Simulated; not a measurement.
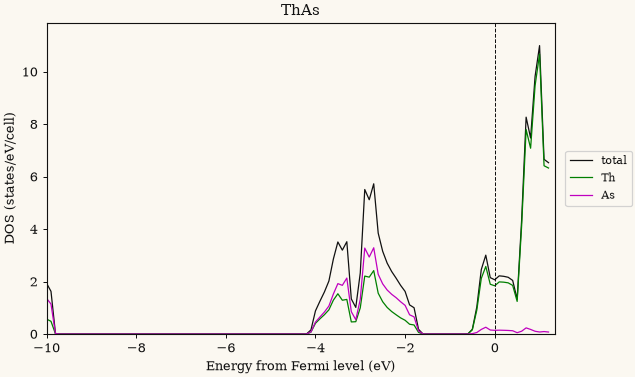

Write a caption that states what the plot shows.

Density of states of ThAs, space group F-43m, 2 atoms in the cell, zincblende type. Computed with an electronic-structure code: DFT PBE, spin-orbit coupling, plane waves, PAW, 10×10×10 k mesh, Gaussian smearing of 0.05 eV. Energies are counted from the Fermi level. The partial curves are projected on Löwdin-orthogonalised atomic shells.

It is a metal. The density of states at the Fermi level is about 2.3 per eV and cell (mean within 0.25 eV), or 1.2 per atom. By projected weight, the states within 0.3 eV of the Fermi level are Th almost alone. The tallest peak in the window is at 1.0 eV; by projected weight it is Th almost alone.

The structure was built from a prototype or by substitution, so it need not be a known phase.

Time and hardware: the run behind this (2 atoms in its input, 2 SCF iterations) needed 43 s of wall time on 4 threads (processor not recorded). The program was a development build.
